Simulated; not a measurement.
# GW calculation of CdS

System: CdS (2 atoms in the cell).
Method: G0W0 on PBE, plane waves, PAW, no spin polarisation.

The structure was built on a prototype by a generator. The geometry comes from this level: r2SCAN (a point of a series of strains). It belongs to a series of runs on one base structure; here: epitaxial_111 strain -1.0%.

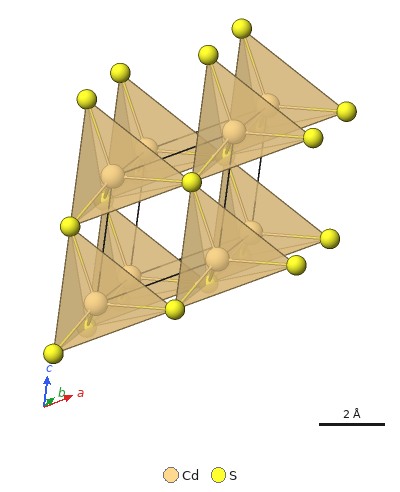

Figure 1. The structure as given in the input (polyhedral view of the reduced cell, seen slightly off an axis; polyhedra are completed across the faces of the cell).

**Key numbers**

| quantity | value |
| --- | --- |
| outcome | converged |
| space group (tolerance 0.01 Å) | R3m (160) |
| electrons treated | 26 |
| free energy | −9157.7828 eV |
| Fermi energy | 6.786 eV |
| gap on the k-point mesh | 1.08 eV |
| quasiparticle gap on the mesh | 1.76 eV |
| hardware | 4 threads of Intel Xeon @ 2.50GHz (Skylake/Cascade Lake), 189 GiB of memory available, shared host |
| wall time | 1.8 min (CPU time 5 min) |
| peak memory | 0.81 GiB |

**Remarks**

The GW levels are not extrapolated in basis or mesh.

**The input**
```yaml
crystal:
  lattice:
    - [0.0373406315, 2.9471633247, 2.9471633247]
    - [2.9471633247, 0.0373406315, 2.9471633247]
    - [2.9471633247, 2.9471633247, 0.0373406315]
  atoms:
    - { symbol: Cd, position: [0.0014428186, 0.0014428186, 0.0014428186] }
    - { symbol: S, position: [0.2485571814, 0.2485571814, 0.2485571814] }
kpoints:
  mp_grid: { grid: [4, 4, 4] }
hamiltonian:
  xc: pbe
scf:
  occupations: { method: fixed }
gw:
  n_empty_bands: 209
  ecut_chi: 150
  qp_bands: [v2, c2]
  qp_kpoints: band_edges
  screening: { model: contour_deformation }
```

Run as:
```bash
dft run input.yaml --threads 4 --pin off --max-ram 4608MiB --backend cpu --events-out ev --progress --plain --runs-dir out
```

**Output**
```
Engine: dft, x86_64-unknown-linux-gnu
Pseudopotentials: kind: paw
Pseudopotential: Cd, paw, valence charge 20, recommended cutoff 420 eV (normal), Cd.paw
Pseudopotential: S, paw, valence charge 6, recommended cutoff 420 eV (normal), S.paw
Functional definition: PBE
  parameter kappa = 0.804
  parameter beta = 0.06672455060314922
  exchange = pbe_x(kappa = kappa, mu = beta*pi^2/3)
  correlation = pbe_c(beta = beta)
Crystal: 2 atoms, lattice volume = 50.224 Å³
Basis set: ecut = 420 eV, 947 PW (Γ)
Bands: 17, of which v1, the nominal top of the filled ones, is band 13 counted from 1 (12 counted from 0)
Symmetry: 6 space group operations
Space group: R3m (ITA 160), of the structure as read, at distance tolerance 3.7e-5 Å
k-points: 13 of 64 (time reversal used)
Non-local potential: Cd, projectors of the file, l = 0: 3, l = 1: 2, l = 2: 2, l = 3: 1
Non-local potential: S, projectors of the file, l = 0: 2, l = 1: 2, l = 2: 2
PAW form: soft (Blöchl's): semilocal exchange-correlation on the pseudo side does not see the compensation charge
PAW one-centre angular grid: Cd, 590 points (default); XC on 64 Gauss nodes
PAW one-centre angular grid: S, 110 points (default); XC on 64 Gauss nodes
Initial density: superposition of atomic densities (neutral atoms: chi_scale 0, normalization atom), corrected by the library's trained network
Initial wavefunctions: pseudopotential atomic-orbital guess
Functional: x = pbe(κ = 0.804, μ = 0.2195149727645171), c = pbe(β = 0.06672455060314922)
SCF iter   1: F=—  HF=-9157.782175 eV  |F-HF|=—  |Δ(HF+E_count)|=         —  Δρ=7.07e-4  dr2=2.76e-4  ethr=1.77e-3  ⟨swp⟩=5.0  Hψ=955  notcnv=0  defer=24
preconditioner: auto → none  [insulator: Δε(μ)=1.085 eV  Ē_g=12.303 eV  n_scr=14 (ndim 8)  ℏωp=22.2 eV  f_vac=0.134  ε∞_Penn≈4.3]
SCF iter   2: F=—  HF=-9157.782736 eV  |F-HF|=—  |Δ(HF+E_count)|=   5.61e-4  Δρ=2.58e-4  dr2=2.09e-5  ethr=1.06e-6  ⟨swp⟩=2.6  Hψ=514  notcnv=0  defer=25
SCF iter   3: F=—  HF=-9157.782754 eV  |F-HF|=—  |Δ(HF+E_count)|=   1.81e-5  Δρ=1.13e-4  dr2=2.63e-6  ethr=8.04e-8  ⟨swp⟩=2.2  Hψ=338  notcnv=0  defer=23
SCF iter   4: F=—  HF=-9157.782773 eV  |F-HF|=—  |Δ(HF+E_count)|=   1.92e-5  Δρ=3.35e-5  dr2=3.70e-7  ethr=1.01e-8  ⟨swp⟩=2.0  Hψ=338  notcnv=0  defer=24
iter 5 did not close the SCF: its close was put off for the readings that it lacked (scf_convergence_deferred on its scf_iter line)
SCF iter   5: F=-9157.782773 eV  HF=-9157.782773 eV  |F-HF|=2.15e-8  |Δ(HF+E_count)|=   6.62e-8  Δρ=1.10e-5  dr2=6.21e-8  ethr=1.42e-9  ⟨swp⟩=2.6  Hψ=379  notcnv=0  defer=24
SCF iter   6: F=-9157.782773 eV  HF=-9157.782773 eV  |F-HF|=3.15e-9  |Δ(HF+E_count)|=   6.18e-9  Δρ=5.98e-6  dr2=1.18e-8  ethr=2.39e-10  ⟨swp⟩=4.0  Hψ=858  notcnv=0
SCF 1 converged in 6 iterations: F = -9157.782773 eV  dr2 = 1.18e-8
  greatest PAW one-centre occupation: 1.000 electrons in one spin orbital (limit 2), on the Cd atom at site 0 (counted from 0), in its partial waves of l = 0
NSCF: frozen V_eff on 13 k-points
G₀W₀ screening: q 1/13
G₀W₀ screening: q 2/13 (q-point 5)
G₀W₀ screening: q 3/13 (q-point 2)
G₀W₀ screening: q 4/13
G₀W₀ screening: q 5/13 (q-point 6)
G₀W₀ screening: q 6/13 (q-point 9)
G₀W₀ screening: q 7/13 (q-point 10)
G₀W₀ screening: q 8/13 (q-point 11)
G₀W₀ screening: q 9/13 (q-point 12)
G₀W₀ screening: q 10/13 (q-point 3)
G₀W₀ screening: q 11/13 (q-point 7)
G₀W₀ screening: q 12/13 (q-point 8)
G₀W₀ screening: q 13/13
G₀W₀ self-energy: k 1/6
G₀W₀ self-energy: k 2/6
G₀W₀ self-energy: k 3/6
G₀W₀ self-energy: k 4/6
G₀W₀ self-energy: k 5/6
G₀W₀ self-energy: k 6/6
NSCF: frozen V_eff on 1 k-points
NSCF: frozen V_eff on 1 k-points
NSCF: frozen V_eff on 1 k-points
SCF converged after 6 iterations
Free energy (F): -9157.782773 eV
Harris-Foulkes:  -9157.782773 eV  (|F-HF|=3.15e-9)
Internal energy: -9157.782773 eV  (E = F + TS)
E sigma→0 (E₀):  -9157.782773 eV
Fermi energy:    6.786200 eV
--- Per-component energies (eV) ---
  E_band       = -510.079430
  E_kinetic    = 611.889046
  E_local      = -4030.406364  (includes V_loc(G=0)·N_el)
  E_nonlocal   = 62.156805
  E_hartree    = 1850.360939
  E_xc         = -273.866699
  E_vxc        = -309.070870  (∫ρ·V_xc dr)
  E_paw        = -4683.837229  (= ΣΔE_a)
  E_vpaw       = -545.367507  (= ΣTr[D̂ρ^β])
  E_aug_tail   = 0.000016  (compensation charges beyond the density's cutoff)
  E_ewald      = -2694.079287
  E_smearing   = -0.000000  (= −TS)
  E_closure    = 0.000000  (closes the sum)
  Σ components = -9157.782773   (vs F -9157.782773, Δ=0.00e0)
--- Band table (eV; the first three rows and the last of 13) ---
  k-point 0: bands = ["-94.5363", "-55.6095", "-55.6095", "-55.6079", "-5.5262", "-0.9469", "-0.9328", "-0.9328", "-0.4768", "-0.4768", "6.7090", "6.7862", "6.7862", "7.8646", "13.1314", "13.3531", "13.3531"]
  k-point 1: bands = ["-94.5363", "-55.6098", "-55.6096", "-55.6080", "-5.3156", "-0.8745", "-0.8656", "-0.6907", "-0.4748", "-0.4702", "4.3175", "6.3219", "6.4025", "9.4836", "13.0274", "13.7085", "13.7943"]
  k-point 2: bands = ["-94.5363", "-55.6101", "-55.6096", "-55.6080", "-5.1057", "-0.8244", "-0.8212", "-0.4447", "-0.4341", "-0.0968", "2.4505", "5.9685", "6.0585", "9.7035", "13.6988", "13.7073", "14.2048"]
  k-point 12: bands = ["-94.5363", "-55.6096", "-55.6096", "-55.6084", "-5.1185", "-0.8179", "-0.8179", "-0.4437", "-0.4437", "-0.1332", "2.3768", "6.0687", "6.0687", "9.8617", "13.8497", "13.8497", "14.0995"]
--- G₀W₀: contour deformation, 7 samples at zero and on the imaginary axis and 3 off it, 64 q-points, 209 empty bands' worth ---
  eigenvalues of the whole cell's RPA ε∞ on this k-mesh (on a slab, of 1 + 4πα/V) = 10.7716, 11.1779, 11.1779; static W/v taken at q = 0 is 0.090559
  gw.qp_kpoints: band_edges: 6 of 13 stored k-points solved, in 1 pass; an edge of the gap read off the rows below is read off those points alone
    valence top: of the k-points left out ik 12 came nearest to being solved in a further pass, in band 12 (counted from 1, as in the quasiparticle table): it holds the edge there only if its correction is more favourable than any solved in that band by at least 0.717 eV; those differ by 0.119 eV
    conduction bottom: of the k-points left out ik 12 came nearest to being solved in a further pass, in band 14 (counted from 1, as in the quasiparticle table): it holds the edge there only if its correction is more favourable than any solved in that band by at least 1.924 eV; those differ by 0.211 eV
    ik  band        ε_KS         Σx   Σc(E_QP)       V_xc       Z   E_QP_lin       E_QP  E_QP is
     0    12      6.7862   -20.9128     2.2999   -17.9841  0.7229     6.1295     6.1574  root
     0    13      6.7862   -20.9128     2.2999   -17.9841  0.7229     6.1295     6.1574  root
     0    14      7.8646    -8.4169    -3.8921   -12.3593  0.7604     7.9150     7.9148  root
     0    15     13.1314    -6.3716    -4.5618   -11.1955  0.7461    13.3970    13.3934  root
     1    12      6.3219   -20.3211     2.3780   -17.2833  0.7211     5.6298     5.6621  root
     1    13      6.4025   -20.3534     2.3862   -17.3070  0.7209     5.7100     5.7424  root
     1    14      9.4836    -8.6064    -4.0799   -12.8324  0.7522     9.6307     9.6297  root
     1    15     13.0274    -6.9135    -4.5733   -11.6619  0.7373    13.2041    13.2025  root
     2    12      5.9685   -19.7570     2.4667   -16.6041  0.7182     5.2457     5.2823  root
     2    13      6.0585   -19.8515     2.4774   -16.6872  0.7182     5.3349     5.3716  root
     2    14      9.7035    -8.0253    -4.1924   -12.4052  0.7576     9.8925     9.8909  root
     2    15     13.6988    -6.5934    -4.5779   -11.4110  0.7394    13.9416    13.9385  root
     3    12      5.7234   -19.4503     2.5214   -16.2276  0.7166     4.9826     5.0221  root
     3    13      5.8066   -19.4655     2.5185   -16.2471  0.7166     5.0675     5.1068  root
     3    14     10.3111    -8.8043    -4.1066   -13.0490  0.7451    10.4501    10.4492  root
     3    15     11.5759    -6.8259    -4.3122   -11.3455  0.7560    11.7854    11.7833  root
     6    12      4.8736   -18.1834     2.7492   -14.6867  0.7066     4.0765     4.1261  root
     6    13      4.9778   -18.2349     2.7420   -14.7465  0.7071     4.1821     4.2315  root
     6    14     10.3086    -6.4086    -3.7754   -10.1608  0.7666    10.2855    10.2854  root
     6    15     11.1025    -8.6623    -4.3089   -13.2527  0.7502    11.3881    11.3839  root
     7    12      6.4087   -20.3117     2.3804   -17.2723  0.7207     5.7175     5.7497  root
     7    13      6.4087   -20.3117     2.3804   -17.2723  0.7207     5.7175     5.7497  root
     7    14      9.5562    -8.6056    -4.0979   -12.8507  0.7519     9.7044     9.7034  root
     7    15     12.9572    -6.9868    -4.5525   -11.7161  0.7378    13.1356    13.1341  root
```

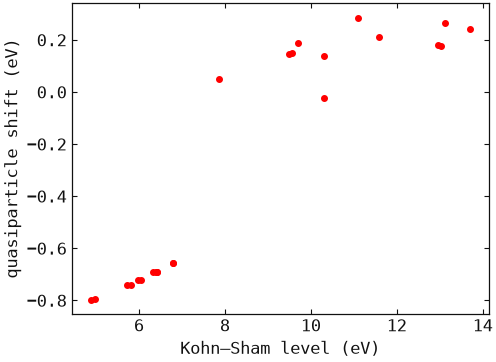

Figure 2. Quasiparticle corrections (linearised) against the Kohn–Sham levels, for the bands and k-points computed. On this mesh the gap goes from 1.08 to 1.76 eV.

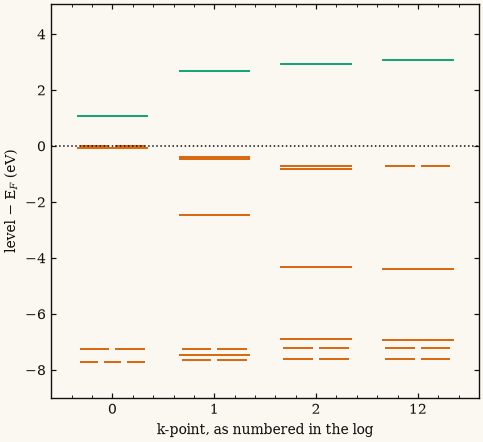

Figure 3. Kohn–Sham levels near the Fermi level (dotted) at the few k-points that the log prints; levels within 0.02 eV of each other stand side by side. Among these points the highest filled and lowest empty levels are 1.08 eV apart, which is the gap on the mesh.
